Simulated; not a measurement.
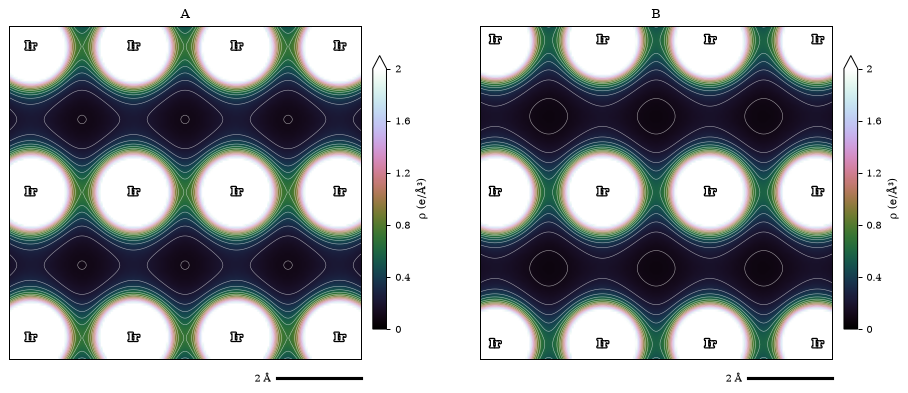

Ir. The valence pseudo-density of two cells that differ in size, on the (011) plane of each (indices in the axes of the calculation cell), at one length scale and on one colour scale; one has 14.6 and the other 16.6 Å³ an atom.

Theory: DFT, r2SCAN, plane waves (500 eV) with PAW, scalar-relativistic.

The density is the valence pseudo-density of a PAW calculation; it isn't the true density close to the nuclei.

The larger cell:

```
CELL_PARAMETERS angstrom
2.55283 0.00000 0.00000
0.00000 2.55283 0.00000
0.00000 0.00000 2.55283
ATOMIC_POSITIONS crystal
Ir 0.00000 0.00000 0.00000
```

The smaller cell: a = 2.446 Å, b = 2.446 Å, c = 2.446 Å, α = 90.00°, β = 90.00°, γ = 90.00°.

Q: Which panel shows the smaller cell, and what does the compression change?

A: Panel A is the smaller cell, by 12 % in volume. From the larger cell to the smaller, Ir–Ir goes from 2.55 to 2.45 Å, and the density at its midpoint from 0.57 to 0.7 e/Å³; the pressure goes from −0.5 to 46 GPa.

Run times: two timed runs behind this (r2SCAN equation of state) took 14 s of wall time each, on 2 threads of Arm Neoverse N1. Launch command: `dft run input.yaml --threads 2 --pin off --max-ram 6144MiB --backend cpu --events-out ev --progress --plain --runs-dir out`. The hosts were shared, so the times are rough. The program was a development build.
